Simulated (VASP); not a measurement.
**Geometry relaxation, with input and output: AlAs (part 1 of 2)**

- system: AlAs (F-43m, 2 atoms in the cell)
- method: Kohn-Sham DFT of a periodic cell, PBEsol, VASP PAW PBE potentials, recommended, no spin polarisation (VASP 6.6.1)

The structure was built on a prototype by a generator; it need not be a known phase.

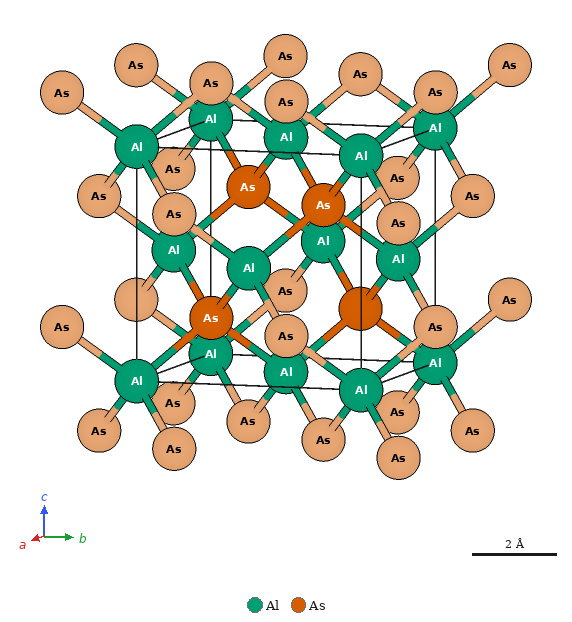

The starting structure (ball-and-stick view of the cell 4 times as large as that of the calculation, set on its symmetry axes, seen slightly off an axis; neighbours outside the cell are drawn fainter).

Results in brief

| quantity | value |
| --- | --- |
| outcome | converged |
| space group (tolerance 0.01 Å) | F-43m (216) |
| electrons treated | 8 |
| free energy | −10.0665 eV |
| Fermi energy | 3.867 eV |
| gap on the k-point mesh | 1.34 eV |
| pressure | 0.00 GPa |
| final volume | 45.86 Å³ |
| largest force (length of the vector) at the end | under 0.001 eV/Å |
| final cell | a = 4.018 Å, b = 4.018 Å, c = 4.018 Å, α = 60.00°, β = 60.00°, γ = 60.00° |
| hardware | 2 threads of Intel Xeon (Sapphire Rapids), 360 GiB of memory available, shared host |
| wall time | 23 s (CPU time 45 s) |
| peak memory | 0.19 GiB |

INCAR
```
PREC = Accurate
ENCUT = 600
EDIFF = 1E-6
ISMEAR = 0
SIGMA = 0.03
LREAL = F
LASPH = T
NELM = 80
ALGO = Normal
ISIF = 3
LWAVE = F
LCHARG = F
GGA = PS
IBRION = 2
NSW = 90
EDIFFG = -0.01
KPAR = 2
```

KPOINTS
```
Automatic mesh
0
Gamma
  10 10 10
```

POSCAR
```
AlAs
1.0
    0.0000000000      2.8304000000      2.8304000000
    2.8304000000      0.0000000000      2.8304000000
    2.8304000000      2.8304000000      0.0000000000
Al As
1 1
Direct
    0.0000000000      0.0000000000      0.0000000000
    0.2500000000      0.2500000000      0.2500000000
```

Run as:
```bash
cat potpaw_PBE.64/Al/POTCAR potpaw_PBE.64/As/POTCAR > POTCAR
mpirun -np 2 vasp_std > vasp.out
```

OSZICAR
```
N       E                     dE             d eps       ncg     rms          rms(c)
DAV:   1     0.167635589021E+02    0.16764E+02   -0.32916E+03   752   0.844E+02
DAV:   2    -0.959647037656E+01   -0.26360E+02   -0.25877E+02  1016   0.940E+01
DAV:   3    -0.103288802038E+02   -0.73241E+00   -0.73241E+00   944   0.208E+01
DAV:   4    -0.103327406887E+02   -0.38605E-02   -0.38605E-02  1176   0.172E+00
DAV:   5    -0.103327499774E+02   -0.92888E-05   -0.92888E-05   976   0.710E-02    0.327E+00
DAV:   6    -0.101141988516E+02    0.21855E+00   -0.41617E-01   840   0.290E+00    0.186E+00
DAV:   7    -0.100669000076E+02    0.47299E-01   -0.18904E-01   968   0.208E+00    0.662E-01
DAV:   8    -0.100650677234E+02    0.18323E-02   -0.98205E-03   768   0.601E-01    0.916E-02
DAV:   9    -0.100651146082E+02   -0.46885E-04   -0.32409E-04  1048   0.138E-01    0.502E-02
DAV:  10    -0.100651631302E+02   -0.48522E-04   -0.57170E-05   920   0.544E-02    0.624E-03
DAV:  11    -0.100651646177E+02   -0.14874E-05   -0.75968E-06  1008   0.152E-02    0.344E-03
DAV:  12    -0.100651645056E+02    0.11205E-06   -0.12271E-06   560   0.622E-03
   1 F= -.10065165E+02 E0= -.10065165E+02  d E =-.100652E+02
       N       E                     dE             d eps       ncg     rms          rms(c)
DAV:   1    -0.100696634246E+02   -0.44988E-02   -0.89128E-02   832   0.169E+00    0.280E-01
DAV:   2    -0.100668398807E+02    0.28235E-02   -0.60028E-03   904   0.432E-01    0.131E-01
DAV:   3    -0.100661685469E+02    0.67133E-03   -0.25118E-03   872   0.249E-01    0.475E-02
DAV:   4    -0.100661236742E+02    0.44873E-04   -0.91777E-05   792   0.598E-02    0.270E-02
DAV:   5    -0.100661160670E+02    0.76072E-05   -0.11480E-05  1016   0.202E-02    0.148E-02
DAV:   6    -0.100661160689E+02   -0.18989E-08   -0.27783E-07   424   0.439E-03
   2 F= -.10066116E+02 E0= -.10066116E+02  d E =-.951563E-03
       N       E                     dE             d eps       ncg     rms          rms(c)
DAV:   1    -0.100668568515E+02   -0.74078E-03   -0.10323E-02   840   0.577E-01    0.963E-02
DAV:   2    -0.100665318421E+02    0.32501E-03   -0.68593E-04   904   0.145E-01    0.448E-02
DAV:   3    -0.100664563980E+02    0.75444E-04   -0.29156E-04   880   0.850E-02    0.168E-02
DAV:   4    -0.100664520377E+02    0.43604E-05   -0.10454E-05   792   0.202E-02    0.943E-03
DAV:   5    -0.100664515902E+02    0.44747E-06   -0.12784E-06   488   0.690E-03
   3 F= -.10066452E+02 E0= -.10066452E+02  d E =-.128708E-02
```

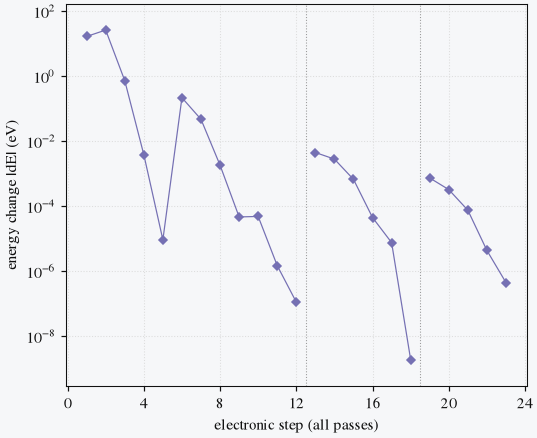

Convergence of the self-consistent field: energy change |dE| against the electronic step. Each stretch between dotted lines is the SCF of one geometry step of a relaxation. The 3 ionic steps take 5 to 12 electronic steps each. The density is held fixed in the first few steps, and dE rises again when its update begins.

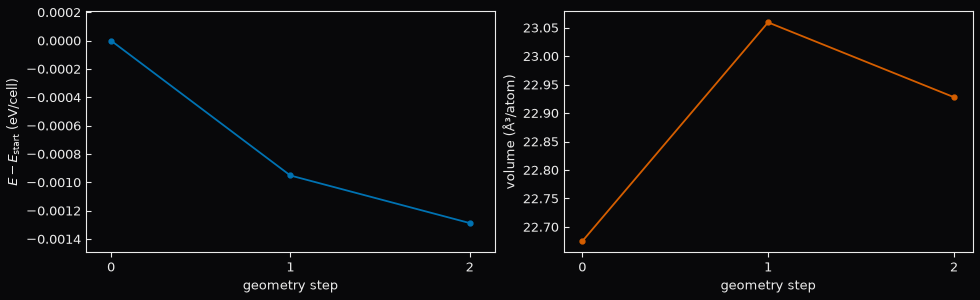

Progress of the relaxation, step by step (steps are counted from 0). The energy falls by 1.3 meV per cell of the calculation in 2 geometry steps. All forces vanish by symmetry, so only the cell relaxes. No atom moves by more than 0.005 Å relative to the cell. The volume changes by +1.1 %, with a = b = c 5.661 → 5.682 Å (+0.4 %). Distances before and after: Al1–As2 2.451 → 2.460 Å. The space group stays F-43m (No. 216). (Atoms are counted from 1 in the order of the input.)

Parts of OUTCAR
```
PREC = Accurate
   ENCUT = 600
   EDIFF = 1E-6
   ISMEAR = 0
   LREAL = F
   LASPH = T
   NELM = 80
   ISIF = 3
   GGA = PS
   IBRION = 2
   NSW = 90
   EDIFFG = -0.01

 ion  position               nearest neighbor table
   1  0.000  0.000  0.000-   2 2.45   2 2.45   2 2.45   2 2.45
   2  0.250  0.250  0.250-   1 2.45   1 2.45   1 2.45   1 2.45

  LATTYP: Found a face centered cubic cell.
 ALAT       =     5.6608000000

  Lattice vectors:

 A1 = (   0.0000000000,   2.8304000000,   2.8304000000)
 A2 = (   2.8304000000,   0.0000000000,   2.8304000000)
 A3 = (   2.8304000000,   2.8304000000,   0.0000000000)

Analysis of symmetry for initial positions (statically):
=====================================================================
 Subroutine PRICEL returns:
 Original cell was already a primitive cell.

 Routine SETGRP: Setting up the symmetry group for a
 face centered cubic supercell.

 Subroutine GETGRP returns: Found 24 space group operations
 (whereof 24 operations were pure point group operations)
 out of a pool of 48 trial point group operations.

The static configuration has the point symmetry T_d .

Analysis of symmetry for dynamics (positions and initial velocities):
=====================================================================
 Subroutine PRICEL returns:
 Original cell was already a primitive cell.

 Routine SETGRP: Setting up the symmetry group for a
 face centered cubic supercell.

 Subroutine GETGRP returns: Found 24 space group operations
 (whereof 24 operations were pure point group operations)
 out of a pool of 48 trial point group operations.

The dynamic configuration has the point symmetry T_d .

 Subroutine INISYM returns: Found 24 space group operations
 (whereof 24 operations are pure point group operations),
 and found     1 'primitive' translations

----------------------------------------------------------------------------------------

                                     Primitive cell

  volume of cell :      45.3496

  direct lattice vectors                    reciprocal lattice vectors
     0.000000000  2.830400000  2.830400000    -0.176653477  0.176653477  0.176653477
     2.830400000  0.000000000  2.830400000     0.176653477 -0.176653477  0.176653477
     2.830400000  2.830400000  0.000000000     0.176653477  0.176653477 -0.176653477

  length of vectors
     4.002790067  4.002790067  4.002790067     0.305972797  0.305972797  0.305972797

  position of ions in fractional coordinates (direct lattice)
     0.000000000  0.000000000  0.000000000
     0.250000000  0.250000000  0.250000000

  ion indices of the primitive-cell ions
   primitive index   ion index
                 1           1
                 2           2

----------------------------------------------------------------------------------------

 KPOINTS: Automatic mesh

Automatic generation of k-mesh.
 Grid dimensions read from file:
 generate k-points for:   10   10   10

 Generating k-lattice:

  Cartesian coordinates                     Fractional coordinates (reciprocal lattice)
    -0.017665348  0.017665348  0.017665348     0.100000000  0.000000000  0.000000000
     0.017665348 -0.017665348  0.017665348     0.000000000  0.100000000  0.000000000
     0.017665348  0.017665348 -0.017665348     0.000000000  0.000000000  0.100000000

  Length of vectors
     0.030597280  0.030597280  0.030597280

  Shift w.r.t. Gamma in fractional coordinates (k-lattice)
     0.000000000  0.000000000  0.000000000

 Subroutine IBZKPT returns following result:
 ===========================================

 Found     47 irreducible k-points:

 Following reciprocal coordinates:
            Coordinates               Weight
  0.000000  0.000000  0.000000      1.000000
  0.100000  0.000000  0.000000      8.000000
  0.200000  0.000000  0.000000      8.000000
  0.300000  0.000000  0.000000      8.000000
  0.400000  0.000000  0.000000      8.000000
  0.500000  0.000000  0.000000      4.000000
  0.100000  0.100000  0.000000      6.000000
  0.200000  0.100000  0.000000     24.000000
  0.300000  0.100000  0.000000     24.000000
  0.400000  0.100000  0.000000     24.000000
  0.500000  0.100000  0.000000     24.000000
 -0.400000  0.100000  0.000000     24.000000
 -0.300000  0.100000  0.000000     24.000000
 -0.200000  0.100000  0.000000     24.000000
 -0.100000  0.100000  0.000000     12.000000
  0.200000  0.200000  0.000000      6.000000
  0.300000  0.200000  0.000000     24.000000
  0.400000  0.200000  0.000000     24.000000
  0.500000  0.200000  0.000000     24.000000
 -0.400000  0.200000  0.000000     24.000000
 -0.300000  0.200000  0.000000     24.000000
 -0.200000  0.200000  0.000000     12.000000
  0.300000  0.300000  0.000000      6.000000
  0.400000  0.300000  0.000000     24.000000
 [... further k-points ...]
```
